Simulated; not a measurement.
## Geometry relaxation, with input and output: Si

System: Si (P6₁22, 6 atoms in the cell).
Method: DFT PBE, scalar-relativistic, plane waves, PAW, no spin polarisation.

The structure was made by a generator, so it may or may not be a known phase.

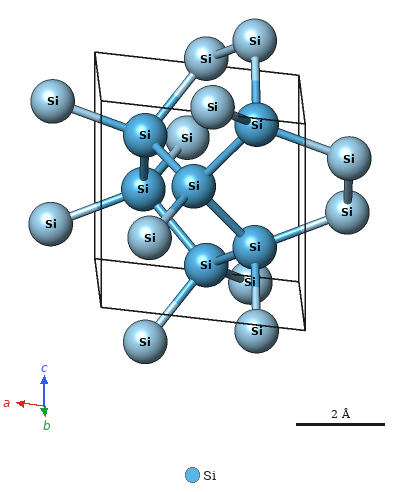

Fig. 1: The input geometry (ball-and-stick view of the cell of the calculation, seen at an oblique angle; neighbours outside the cell are drawn fainter).

**The input**
```yaml
crystal:
  lattice:
    - [5.2966045313, 0.0, 0.0]
    - [-2.6483022656, 4.5869940779, 0.0]
    - [0.0, 0.0, 4.8220719095]
  atoms:
    - { symbol: Si, position: [0.2305181002, 0.4610362005, 0.25] }
    - { symbol: Si, position: [0.5389637995, 0.7694818998, 0.5833333333] }
    - { symbol: Si, position: [0.2305181002, 0.7694818998, 0.9166666667] }
    - { symbol: Si, position: [0.7694818998, 0.5389637995, 0.75] }
    - { symbol: Si, position: [0.4610362005, 0.2305181002, 0.0833333333] }
    - { symbol: Si, position: [0.7694818998, 0.2305181002, 0.4166666667] }
basis:
  ecutwfc: 420
kpoints:
  mp_grid: { grid: [6, 6, 6] }
hamiltonian:
  xc: pbe
scf:
  occupations: { method: gaussian, width: 0.02 }
output:
  forces: true
  stress: true
  eigenvalues: true
relax:
  adjacent_minimum: "off"
  f_tol: 0.01
  max_steps: 30
  cell: { stress_tol: 0.1, fix: [volume] }
```

Hardware: 1 thread of Arm Neoverse V2, 24 GiB of memory available, shared host.

Launch command:
```bash
dft run input.yaml --threads 1 --pin off --max-ram 2560MiB --backend cpu --events-out ev --progress --plain --runs-dir out
```

**What the program printed**
```
Engine: dft, aarch64-unknown-linux-gnu
Pseudopotentials: kind: paw
Pseudopotential: Si, paw, valence charge 4, recommended cutoff 420 eV (normal), Si.paw
Functional definition: PBE
  parameter kappa = 0.804
  parameter beta = 0.06672455060314922
  exchange = pbe_x(kappa = kappa, mu = beta*pi^2/3)
  correlation = pbe_c(beta = beta)
Crystal: 6 atoms, lattice volume = 117.155 Å³
Basis set: ecut = 420 eV, 2279 PW (Γ), exchange–correlation on 72×72×72 points (8 copies of the dense FFT grid, shifted against one another)
Bands: 18, of which v1, the nominal top of the filled ones, is band 12 counted from 1 (11 counted from 0)
Symmetry: 12 space group operations
Space group: P6122 (ITA 178), of the structure as read, at distance tolerance 4.9e-5 Å
k-points: 28 of 216 (time reversal used)
Non-local potential: Si, projectors of the file, l = 0: 2, l = 1: 2, l = 2: 2
PAW form: soft (Blöchl's): semilocal exchange-correlation on the pseudo side does not see the compensation charge
PAW one-centre angular grid: Si, 110 points (default); XC on 64 Gauss nodes
Initial density: superposition of atomic densities (neutral atoms: chi_scale 0, normalization atom), corrected by the library's trained network
Initial wavefunctions: pseudopotential atomic-orbital guess
Functional: x = pbe(κ = 0.804, μ = 0.2195149727645171), c = pbe(β = 0.06672455060314922)
SCF iter   1: F=—  HF=-3813.961616 eV  |F-HF|=—  |Δ(HF+E_count)|=         —  Δρ=2.20e-3  dr2=1.05e-2  ethr=1.77e-3  ⟨swp⟩=7.1  Hψ=3327  notcnv=0
preconditioner: auto → Resta (q_TF=auto, 2.095 Å⁻¹)  ε∞=5.3  [insulator: Δε(μ)=1.241 eV  Ē_g=8.141 eV  σ=0.020 eV  W_gap=1.00  n_scr=20 (ndim 8)  ℏωp=16.8 eV  f_vac=0.000  D(μ)=0.00/eV (n_scr^D=0)  ε∞_Penn≈5.3]
SCF iter   2: F=—  HF=-3813.962472 eV  |F-HF|=—  |Δ(HF+E_count)|=   8.56e-4  Δρ=1.35e-3  dr2=4.48e-3  ethr=4.37e-5  ⟨swp⟩=2.3  Hψ=1048  notcnv=0  defer=35
SCF iter   3: F=—  HF=-3813.963482 eV  |F-HF|=—  |Δ(HF+E_count)|=   1.01e-3  Δρ=3.16e-4  dr2=1.36e-4  ethr=1.86e-5  ⟨swp⟩=2.5  Hψ=869  notcnv=0  defer=38
SCF iter   4: F=—  HF=-3813.963716 eV  |F-HF|=—  |Δ(HF+E_count)|=   2.34e-4  Δρ=7.21e-5  dr2=1.19e-5  ethr=5.66e-7  ⟨swp⟩=2.1  Hψ=793  notcnv=0  defer=38
SCF iter   5: F=—  HF=-3813.963692 eV  |F-HF|=—  |Δ(HF+E_count)|=   2.37e-5  Δρ=1.64e-5  dr2=4.07e-7  ethr=4.94e-8  ⟨swp⟩=2.0  Hψ=792  notcnv=0  defer=38
SCF iter   6: F=-3813.963693 eV  HF=-3813.963693 eV  |F-HF|=2.58e-8  |Δ(HF+E_count)|=   4.20e-7  Δρ=3.95e-6  dr2=2.26e-8  ethr=4.17e-10  ⟨swp⟩=9.6  Hψ=2794  notcnv=0
SCF 1 converged in 6 iterations: F = -3813.963693 eV  dr2 = 2.26e-8
  greatest PAW one-centre occupation: 0.648 electrons in one spin orbital (limit 2), on the Si atom at site 5 (counted from 0), in its partial waves of l = 0
relax step   1: F+E_penalty+E_count = -3813.96369259 eV  Δ(F+E_penalty+E_count) = +0.000e0 eV  max|allowed force component| = 7.734e-2 eV/Å  Δτ_max = 0.0000 Å  P = +13.087 GPa  Ω = 117.155 Å³  fix = [volume]  reactions: volume +13.087 GPa  (6 SCF iters, dr2 threshold 1.00e-7 eV, accepted)
Basis set: ecut = 420 eV, 2277 PW (Γ), exchange–correlation on 72×72×72 points (8 copies of the dense FFT grid, shifted against one another)
Initial density: handed on by an earlier stage of this run
Initial wavefunctions: those handed on with the density
iter 1 solved again at ethr=3.01e-6 eV; its pass at ethr=3.10e-3 eV (dr2=7.22e-4 eV) is discarded
SCF iter   1: F=—  HF=-3813.967918 eV  |F-HF|=—  |Δ(HF+E_count)|=         —  Δρ=8.11e-4  dr2=7.15e-4  ethr=3.01e-6  ⟨swp⟩=2.4  Hψ=3472  notcnv=0
preconditioner: auto → Resta (q_TF=auto, 2.095 Å⁻¹)  ε∞=5.3  [insulator: Δε(μ)=1.220 eV  Ē_g=8.125 eV  σ=0.020 eV  W_gap=1.00  n_scr=20 (ndim 8)  ℏωp=16.8 eV  f_vac=0.000  D(μ)=0.00/eV (n_scr^D=0)  ε∞_Penn≈5.3]
SCF iter   2: F=—  HF=-3813.967860 eV  |F-HF|=—  |Δ(HF+E_count)|=   5.81e-5  Δρ=4.48e-4  dr2=1.86e-4  ethr=2.98e-6  ⟨swp⟩=1.0  Hψ=504  notcnv=0
SCF iter   3: F=—  HF=-3813.967811 eV  |F-HF|=—  |Δ(HF+E_count)|=   4.93e-5  Δρ=5.51e-5  dr2=3.26e-6  ethr=7.73e-7  ⟨swp⟩=2.6  Hψ=824  notcnv=0
SCF iter   4: F=-3813.967812 eV  HF=-3813.967812 eV  |F-HF|=1.26e-7  |Δ(HF+E_count)|=   1.41e-6  Δρ=7.92e-6  dr2=1.20e-7  ethr=1.60e-9  ⟨swp⟩=7.0  Hψ=2743  notcnv=0
SCF 2 converged in 4 iterations: F = -3813.967812 eV  dr2 = 1.20e-7
  greatest PAW one-centre occupation: 0.648 electrons in one spin orbital (limit 2), on the Si atom at site 4 (counted from 0), in its partial waves of l = 0
relax step   2: F+E_penalty+E_count = -3813.96781249 eV  Δ(F+E_penalty+E_count) = -4.120e-3 eV  max|allowed force component| = 3.231e-2 eV/Å  Δτ_max = 0.0056 Å  P = +12.836 GPa  Ω = 117.155 Å³  energy of the carried Pulay correction = -2.879e-18 eV  fix = [volume]  reactions: volume +12.836 GPa  (4 SCF iters, dr2 threshold 3.83e-7 eV, accepted)
Basis set: ecut = 420 eV, 2265 PW (Γ), exchange–correlation on 72×72×72 points (8 copies of the dense FFT grid, shifted against one another)
iter 1 solved again at ethr=2.05e-6 eV; its pass at ethr=3.10e-3 eV (dr2=4.91e-4 eV) is discarded
SCF iter   1: F=—  HF=-3813.968935 eV  |F-HF|=—  |Δ(HF+E_count)|=         —  Δρ=6.58e-4  dr2=4.86e-4  ethr=2.05e-6  ⟨swp⟩=2.5  Hψ=3493  notcnv=0
preconditioner: auto → Resta (q_TF=auto, 2.095 Å⁻¹)  ε∞=5.3  [insulator: Δε(μ)=1.214 eV  Ē_g=8.119 eV  σ=0.020 eV  W_gap=1.00  n_scr=20 (ndim 8)  ℏωp=16.8 eV  f_vac=0.000  D(μ)=0.00/eV (n_scr^D=0)  ε∞_Penn≈5.3]
SCF iter   2: F=—  HF=-3813.968894 eV  |F-HF|=—  |Δ(HF+E_count)|=   4.14e-5  Δρ=3.63e-4  dr2=1.27e-4  ethr=2.02e-6  ⟨swp⟩=1.0  Hψ=504  notcnv=0
SCF iter   3: F=—  HF=-3813.968898 eV  |F-HF|=—  |Δ(HF+E_count)|=   4.39e-6  Δρ=4.58e-5  dr2=2.41e-6  ethr=5.28e-7  ⟨swp⟩=2.6  Hψ=827  notcnv=0
SCF iter   4: F=—  HF=-3813.968843 eV  |F-HF|=—  |Δ(HF+E_count)|=   5.54e-5  Δρ=7.02e-6  dr2=9.56e-8  ethr=1.00e-8  ⟨swp⟩=2.7  Hψ=848  notcnv=0
SCF iter   5: F=-3813.968843 eV  HF=-3813.968843 eV  |F-HF|=1.20e-8  |Δ(HF+E_count)|=   1.34e-7  Δρ=2.01e-6  dr2=7.60e-9  ethr=3.46e-10  ⟨swp⟩=5.0  Hψ=2215  notcnv=0
SCF 3 converged in 5 iterations: F = -3813.968843 eV  dr2 = 7.60e-9
  greatest PAW one-centre occupation: 0.647 electrons in one spin orbital (limit 2), on the Si atom at site 5 (counted from 0), in its partial waves of l = 0
relax step   3: F+E_penalty+E_count = -3813.96884279 eV  Δ(F+E_penalty+E_count) = -1.030e-3 eV  max|allowed force component| = 2.002e-3 eV/Å  Δτ_max = 0.0044 Å  P = +12.618 GPa  Ω = 117.155 Å³  energy of the carried Pulay correction = -2.879e-18 eV  fix = [volume]  reactions: volume +12.618 GPa  (5 SCF iters, dr2 threshold 8.31e-8 eV, accepted)
Basis set: ecut = 420 eV, 2265 PW (Γ), exchange–correlation on 72×72×64 points (8 copies of the dense FFT grid, shifted against one another)
Initial wavefunctions: pseudopotential atomic-orbital guess (no wavefunctions were taken with the density)
iter 1 solved again at ethr=8.61e-8 eV; its pass at ethr=3.10e-3 eV (dr2=2.07e-5 eV) is discarded
SCF iter   1: F=—  HF=-3813.968976 eV  |F-HF|=—  |Δ(HF+E_count)|=         —  Δρ=1.07e-5  dr2=1.77e-8  ethr=8.61e-8  ⟨swp⟩=3.5  Hψ=4927  notcnv=0
preconditioner: auto → Resta (q_TF=auto, 2.095 Å⁻¹)  ε∞=5.3  [insulator: Δε(μ)=1.215 eV  Ē_g=8.120 eV  σ=0.020 eV  W_gap=1.00  n_scr=20 (ndim 8)  ℏωp=16.8 eV  f_vac=0.000  D(μ)=0.00/eV (n_scr^D=0)  ε∞_Penn≈5.3]
SCF iter   2: F=—  HF=-3813.968906 eV  |F-HF|=—  |Δ(HF+E_count)|=   7.00e-5  Δρ=5.89e-6  dr2=7.04e-9  ethr=7.39e-11  ⟨swp⟩=2.8  Hψ=983  notcnv=0
SCF iter   3: F=—  HF=-3813.968906 eV  |F-HF|=—  |Δ(HF+E_count)|=   1.09e-7  Δρ=7.27e-7  dr2=7.73e-10  ethr=2.94e-11  ⟨swp⟩=2.0  Hψ=840  notcnv=0
SCF iter   4: F=-3813.968906 eV  HF=-3813.968906 eV  |F-HF|=5.07e-10  |Δ(HF+E_count)|=  4.17e-10  Δρ=5.00e-7  dr2=2.29e-10  ethr=1.00e-12  ⟨swp⟩=4.8  Hψ=1913  notcnv=0
SCF 4 converged in 4 iterations: F = -3813.968906 eV  dr2 = 2.29e-10
  greatest PAW one-centre occupation: 0.647 electrons in one spin orbital (limit 2), on the Si atom at site 2 (counted from 0), in its partial waves of l = 0
relax step   4: F+E_penalty+E_count = -3813.96890605 eV  Δ(F+E_penalty+E_count) = -6.325e-5 eV  max|allowed force component| = 1.947e-3 eV/Å  Δτ_max = 0.0000 Å  P = +12.619 GPa  Ω = 117.155 Å³  fix = [volume]  reactions: volume +12.619 GPa  stress off target by 1.71e-2 GPa on what of the cell is left free  SCF on the basis re-selected at this cell (its energy is not comparable with the rows above)  (4 SCF iters)
```

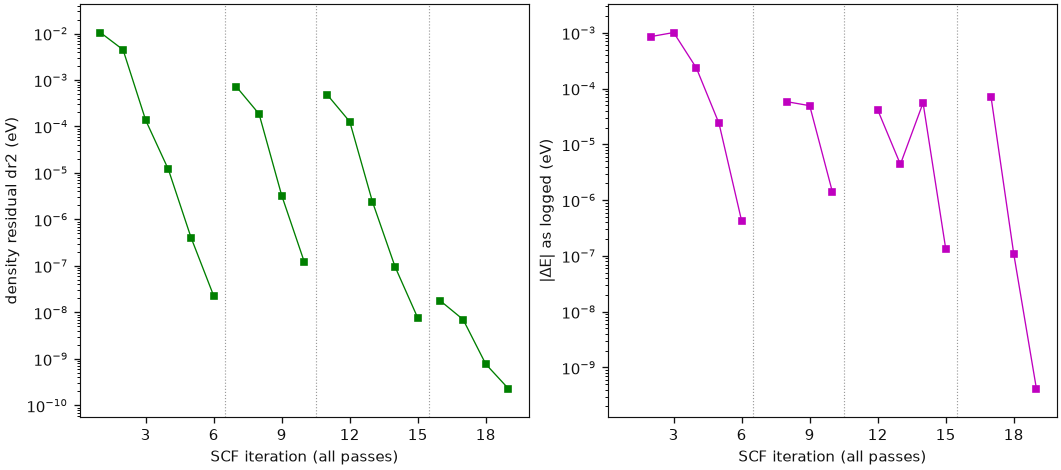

Fig. 2: Convergence of the self-consistent field: density residual dr2 and size of the energy change against the SCF iteration. The dotted lines part the SCF passes of the relaxation: geometry steps, rejected trials and re-solves on a re-selected basis. The passes take 6, 4, 5 and 4 iterations.

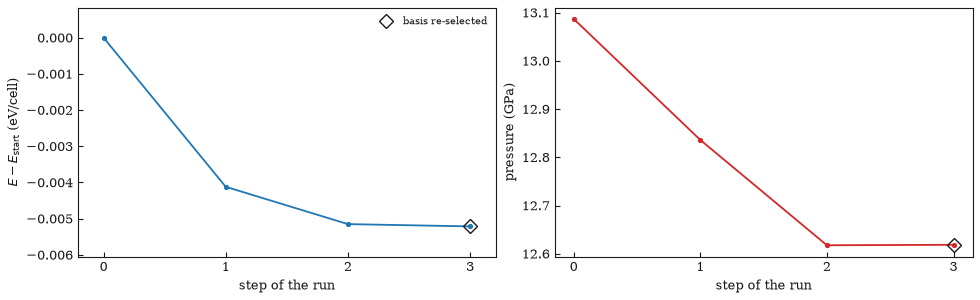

Fig. 3: Progress of the relaxation, step by step (the first geometry is step 0 here and step 1 in the log).

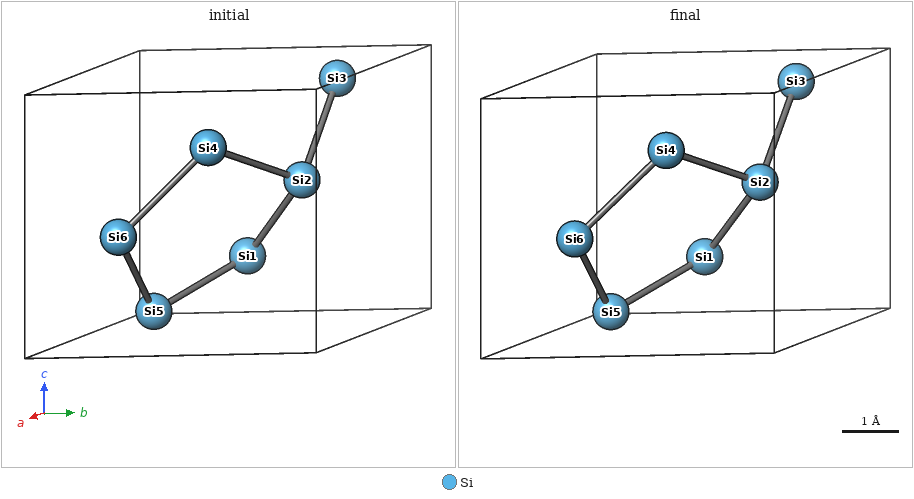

Fig. 4: Before (left) and after (right) the relaxation, at one scale (ball-and-stick view of the cell of the calculation, seen slightly off an axis). Over 2 geometry steps the energy falls by 5.1 meV per cell of the calculation. Largest force component: 0.077 eV/Å at the start, 0.0019 eV/Å at the end. The pressure goes from 13.09 to 12.62 GPa. The largest moves relative to the cell, 0.010 Å, are those of Si1, Si2, Si3, Si4, Si5 and Si6. The drawn cell changes at constant volume: a = b 5.297 → 5.332 Å (+0.7 %), c 4.822 → 4.759 Å (−1.3 %). Among the contacts that change: Si1–Si2 2.292 → 2.297 Å. The space group stays P6_122 (No. 178). A last SCF at the same geometry on a re-selected plane-wave basis shifts the energy by −0.1 meV per cell of the calculation. (Atoms are counted from 1 in the order of the input.)

```
basis re-selected at this cell: Δ(F+E_penalty+E_count) = -6.325e-5 eV, ΔP = +0.001 GPa vs the last step (what re-selecting the basis moved, of the pressure what is left beyond the Pulay correction that the steps carried, after the strain that the cell walked since its last selection, with what the two solves' SCF thresholds leave and, on support functions, any second-order correction that the steps lacked; it is no measure of the basis error at this ecutwfc). The dense FFT grid was sized anew with the basis: this SCF ran on 36×36×32 points, the steps before it on 36×36×36, so part of this shift can come from that change (see relax.cell in the input reference). This SCF's stress stands 1.71e-2 GPa from its target on what of the cell is left free (relax.cell.stress_tol is 1.00e-1 GPa) and its largest allowed force component is 1.95e-3 eV/Å (relax.f_tol is 1.00e-2 eV/Å): within both
SCF converged after 4 iterations
Free energy (F): -3813.968906 eV
Harris-Foulkes:  -3813.968906 eV  (|F-HF|=5.07e-10)
Internal energy: -3813.968906 eV  (E = F + TS)
E sigma→0 (E₀):  -3813.968906 eV
Fermi energy:    6.444425 eV
--- Per-component energies (eV) ---
  E_band       = 28.567471
  E_kinetic    = 251.874781
  E_local      = -218.055991  (includes V_loc(G=0)·N_el)
  E_nonlocal   = 160.633737
  E_hartree    = 67.915934
  E_xc         = -335.480556
  E_vxc        = -286.033370  (∫ρ·V_xc dr)
  E_paw        = -3077.785609  (= ΣΔE_a)
  E_vpaw       = -15.683762  (= ΣTr[D̂ρ^β])
  E_aug_tail   = 0.000036  (compensation charges beyond the density's cutoff)
  E_ewald      = -663.071237
  E_smearing   = -0.000000  (= −TS)
  E_closure    = 0.000000  (closes the sum)
  Σ components = -3813.968906   (vs F -3813.968906, Δ=0.00e0)
--- Forces (eV/Å), atoms counted from 1 ---
  atom   1  Si     0.00000000     0.00194667     0.00000000
  atom   2  Si    -0.00168587    -0.00097334     0.00000000
  atom   3  Si     0.00168587    -0.00097334    -0.00000000
  atom   4  Si    -0.00000000    -0.00194667     0.00000000
  atom   5  Si     0.00168587     0.00097334    -0.00000000
  atom   6  Si    -0.00168587     0.00097334    -0.00000000
  max |Σ_I F_I| component: 7.86e-17 eV/Å
--- Stress (GPa, compression-positive) ---
       12.627058       0.000000      -0.000000
        0.000000      12.627058       0.000000
       -0.000000       0.000000      12.601423
  P = ⅓ Tr σ = 12.6185 GPa (126.185 kbar)
--- Band table (eV; the first three rows and the last of 28) ---
  k-point 0: bands = ["-6.0630", "-1.1649", "-1.1649", "-1.0734", "-0.0263", "-0.0263", "3.1331", "3.1849", "3.1849", "4.5894", "4.8888", "4.8888", "7.8148", "7.8148", "8.3384", "8.7772", "9.3174", "9.3174"]
  k-point 1: bands = ["-5.9048", "-2.4275", "-0.9345", "-0.0899", "0.0532", "0.0751", "2.9706", "3.1687", "3.5717", "3.6135", "4.0657", "5.4726", "7.0546", "7.9456", "8.9496", "9.0703", "9.5406", "9.5505"]
  k-point 2: bands = ["-5.4349", "-3.6433", "-0.5464", "0.1699", "0.3405", "0.5470", "2.6253", "3.0112", "3.1400", "3.2151", "3.7598", "4.8405", "7.4089", "7.7193", "7.9638", "10.2977", "11.1624", "11.3521"]
  k-point 27: bands = ["-3.4587", "-3.4587", "-3.0009", "-3.0009", "0.2673", "0.2673", "4.0618", "4.0618", "4.4422", "4.4422", "5.1965", "5.1965", "9.2247", "9.2247", "10.0019", "10.0019", "10.3314", "10.3314"]
--- Relaxed structure (3 steps of the walk, 3 accepted, 1 SCFs on fresh bases) ---
  F+E_penalty+E_count = -3813.96890605 eV   max|allowed force component| = 1.947e-3 eV/Å   (the final SCF, on the basis selected at the relaxed cell)
  cell:  # Å, volume = 117.1546 Å³
    - [5.331776622473326, -2.9059176253221967e-11, -6.465306418272543e-19]
    - [-2.665888311211497, 4.6174540023804225, 3.232653209105762e-19]
    - [-5.886067627221761e-19, 7.27552410438797e-34, 4.758662296704658]
  atoms:
    - { symbol: Si, position: [0.2294304138960442, 0.4588608277920884, 0.25] }
    - { symbol: Si, position: [0.5411391722079115, 0.7705695861039558, 0.5833333333333334] }
    - { symbol: Si, position: [0.2294304138960443, 0.7705695861039558, 0.9166666666666666] }
    - { symbol: Si, position: [0.7705695861039558, 0.5411391722079116, 0.75] }
    - { symbol: Si, position: [0.4588608277920885, 0.2294304138960443, 0.08333333333333334] }
    - { symbol: Si, position: [0.7705695861039558, 0.22943041389604432, 0.4166666666666667] }
```

**Trajectory as extended XYZ (Å, eV, eV/Å), 4 frames, from step=1 to step=4**
```
6
Lattice="5.2966 0.0000 0.0000 -2.6483 4.5870 0.0000 0.0000 0.0000 4.8221" Properties=species:S:1:pos:R:3:forces:R:3 step=1 energy=-3813.96369 pressure_GPa=13.09
Si    0.0000    2.1148    1.2055    0.0000  -0.0773   0.0000
Si    0.8169    3.5296    2.8129    0.0670   0.0387   0.0000
Si   -0.8169    3.5296    4.4202   -0.0670   0.0387   0.0000
Si    2.6483    2.4722    3.6166    0.0000   0.0773   0.0000
Si    1.8314    1.0574    0.4018   -0.0670  -0.0387   0.0000
Si    3.4652    1.0574    2.0092    0.0670  -0.0387   0.0000
6
Lattice="5.3159 0.0000 0.0000 -2.6579 4.6037 0.0000 0.0000 0.0000 4.7871" Properties=species:S:1:pos:R:3:forces:R:3 step=2 energy=-3813.96781 pressure_GPa=12.84
Si    0.0000    2.1169    1.1968    0.0000  -0.0323   0.0000
Si    0.8247    3.5453    2.7925    0.0280   0.0162   0.0000
Si   -0.8247    3.5453    4.3882   -0.0280   0.0162   0.0000
Si    2.6579    2.4868    3.5904    0.0000   0.0323   0.0000
Si    1.8333    1.0584    0.3989   -0.0280  -0.0162   0.0000
Si    3.4826    1.0584    1.9946    0.0280  -0.0162   0.0000
6
Lattice="5.3318 0.0000 0.0000 -2.6659 4.6175 0.0000 0.0000 0.0000 4.7587" Properties=species:S:1:pos:R:3:forces:R:3 step=3 energy=-3813.96884 pressure_GPa=12.62
Si    0.0000    2.1188    1.1897    0.0000   0.0020   0.0000
Si    0.8310    3.5581    2.7759   -0.0017  -0.0010   0.0000
Si   -0.8310    3.5581    4.3621    0.0017  -0.0010   0.0000
Si    2.6659    2.4987    3.5690    0.0000  -0.0020   0.0000
Si    1.8349    1.0594    0.3966    0.0017   0.0010   0.0000
Si    3.4969    1.0594    1.9828   -0.0017   0.0010   0.0000
6
Lattice="5.3318 0.0000 0.0000 -2.6659 4.6175 0.0000 0.0000 0.0000 4.7587" Properties=species:S:1:pos:R:3:forces:R:3 step=4 energy=-3813.96891 pressure_GPa=12.62
Si    0.0000    2.1188    1.1897    0.0000   0.0019   0.0000
Si    0.8310    3.5581    2.7759   -0.0017  -0.0010   0.0000
Si   -0.8310    3.5581    4.3621    0.0017  -0.0010   0.0000
Si    2.6659    2.4987    3.5690    0.0000  -0.0019   0.0000
Si    1.8349    1.0594    0.3966    0.0017   0.0010   0.0000
Si    3.4969    1.0594    1.9828   -0.0017   0.0010   0.0000
```

**Summary**

- outcome: converged
- space group (tolerance 0.01 Å): P6₁22 (178)
- electrons treated: 24
- free energy: −3813.9689 eV
- Fermi energy: 6.444 eV
- gap on the k-point mesh: 1.22 eV
- pressure: 12.62 GPa
- final volume: 117.15 Å³
- largest force (length of the vector) at the end: 0.002 eV/Å
- final cell: a = 5.332 Å, b = 5.332 Å, c = 4.759 Å, α = 90.00°, β = 90.00°, γ = 120.00°
- wall time: 19 s
- peak memory: 0.32 GiB

**Notes**

The cell is under a pressure of 12.6 GPa at this level, so it is not at its volume of zero pressure.
